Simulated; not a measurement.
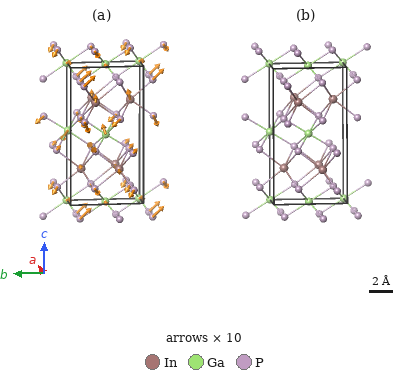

The structure of crystalline InGaP2 (built on the KCrO2-194 type type) before (left) and after (right) a relaxation, at one scale. The orange arrows give the displacements (the part carried along by the change of the cell is left out), magnified 10 times.

A ball-and-stick model of the cell of the calculation, reduced to other axes, seen from a free direction. Lengths and directions refer to the drawn axes.

Case: shaken.

Theory: DFT, PBEsol, plane waves, PAW.

The input:
```yaml
crystal:
  lattice:
    - [3.7504846545, -0.0081372793, -0.0072427061]
    - [-3.7645788356, 6.4935296272, -0.0391391218]
    - [-0.0234294517, -0.0866260464, 12.2885548334]
  atoms:
    - { symbol: In, position: [0.3319008916, 0.3342574276, 0.2540819029] }
    - { symbol: In, position: [0.668901245, 0.1562163055, 0.7410360918] }
    - { symbol: Ga, position: [-0.0363594977, -0.0110500727, 0.5083753087] }
    - { symbol: Ga, position: [-0.0064146085, 0.0060054779, 0.000376239] }
    - { symbol: P, position: [0.3223396139, 0.3274026929, 0.8879091042] }
    - { symbol: P, position: [0.6704789425, 0.1560327061, 0.1155648381] }
    - { symbol: P, position: [0.6703337951, 0.1703221186, 0.3850292885] }
    - { symbol: P, position: [0.3307208437, 0.3166976118, 0.615397938] }
    - { symbol: In, position: [0.3354008894, 0.8315990632, 0.2462984326] }
    - { symbol: In, position: [0.6526353761, 0.6608573141, 0.7435181738] }
    - { symbol: Ga, position: [-0.0196423062, 0.4926475607, 0.4918278371] }
    - { symbol: Ga, position: [0.0064297733, 0.4979814325, 0.0026900736] }
    - { symbol: P, position: [0.3530089487, 0.8451701517, 0.8802829053] }
    - { symbol: P, position: [0.65276882, 0.6717200558, 0.1162683473] }
    - { symbol: P, position: [0.6723199463, 0.6577761487, 0.3853125249] }
    - { symbol: P, position: [0.3158835478, 0.8371679656, 0.6193624497] }
kpoints:
  mp_grid: { grid: [6, 6, 2] }
hamiltonian:
  xc: pbesol
scf:
  occupations: { method: fermi_dirac, width: 0.05 }
relax:
  f_tol: 0.01
  cell: {}
  max_steps: 120
```

Summarise the run.

Over 4 accepted moves (5 points after the start) the energy falls by 29.0 meV per atom. The largest force component goes from 0.99 to 0.0011 eV/Å. Pressure: 0.57 GPa at the start and 0.00 GPa at the end. The SCF was repeated once at an unchanged geometry on a basis and grid sized afresh for the cell, which shifted the energy by less than 0.05 meV per atom at most. The largest moves relative to the cell, 0.15 Å, are those of Ga3 and P13. P13 goes along [−1 −2 1]. Largest moves by element: P 0.15 Å, Ga 0.15 Å, In 0.12 Å. The volume changes by −0.5 %, with a 3.751 → 3.725 Å (−0.7 %), b 6.486 → 6.558 Å (+1.1 %), c 12.289 → 12.172 Å (−1.0 %), α 90.8° → 90.0°, β 90.2° → 90.0°, γ 90.2° → 90.0°. Among the contacts that change: In2–P16 2.538 → 2.751 Å, Ga3–P7 2.760 → 2.548 Å, P8–Ga11 2.748 → 2.548 Å, Ga12–P13 2.726 → 2.566 Å. Bond angles that change, for instance: P8–Ga3–P15 172.5° → 180.0°, P15–Ga3–P16 92.0° → 85.0°, P8–Ga11–P15 173.5° → 180.0°. The space group (tolerance 0.01 Å) goes from P1 (No. 1) to Cmcm (No. 63).

Run time: a run of the PBEsol relaxation behind this (16 atoms in its input) took 32 s (wall time) on one NVIDIA H100 GPU, with 2 threads of AMD EPYC 7R13 (Zen 3). The host was shared, so the time is rough. The program was a development build.
